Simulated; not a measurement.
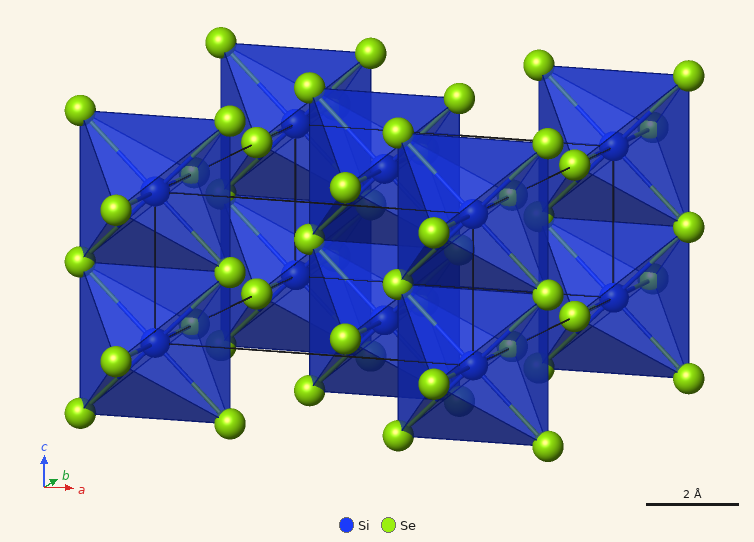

The figure gives a polyhedral picture of the atoms, viewed slightly off an axis. The lines enclose the conventional unit cell; boundary atoms appear with their images. A few atoms beyond the faces are included. Cell: a = 7.48 Å, b = 8.63 Å, c = 3.38 Å, α = 90.00°, β = 90.00°, γ = 90.00°.

It goes back to a structure type filled with these elements by a generator (whether the compound takes this form wasn't checked). Earlier steps of the study, as a rule a relaxation of our own, may have changed the cell and positions, so they can lie some per cent off the listed ones. The program was used for an electronic-structure calculation on it.

Describe the crystal.

Chemical formula SiSe4. It belongs to space group Cmmm (No. 65) and has a base-centred orthorhombic lattice. Content of the cell: 2 Si, 8 Se (Z = 2). The polyhedra are SiSe6 octahedra; they share edges. Each Si has six Se in an octahedral arrangement at about 2.4 Å. Se takes two kinds of site: 4h with two Si in a bent arrangement at about 2.4 Å; 4i with one Si at about 2.4 Å. The bonds build SiSe4 chains along [001].

The numbers come from DFT PBE, scalar-relativistic, plane waves, PAW, using a kinetic-energy cutoff of 420 eV, k-points about 0.15 Å⁻¹ apart, Gaussian smearing of 0.1 eV, no spin polarisation.

Predict the gap.

No gap: in this calculation bands cross the Fermi level.

How charged are the atoms, by the Bader scheme?

Si +1.65 e; Se -0.49 to -0.33 e.

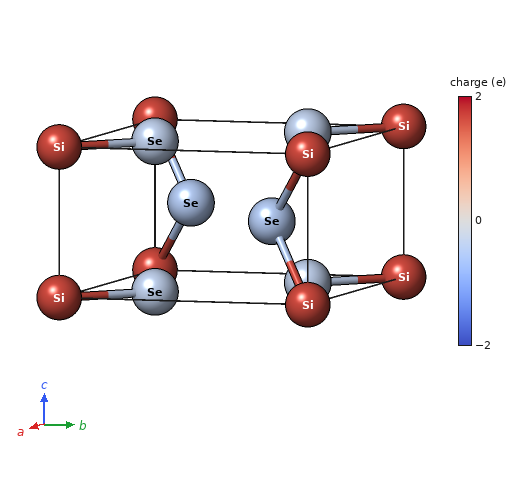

The atoms coloured by those charges. The run's cell of 5 atoms is drawn, so axes and origin can differ from the first picture.

Does this geometry sit at a stationary point of the energy?

Yes. All forces vanish to within 0.01 eV/Å. The pressure is 0.0 GPa, close to zero.
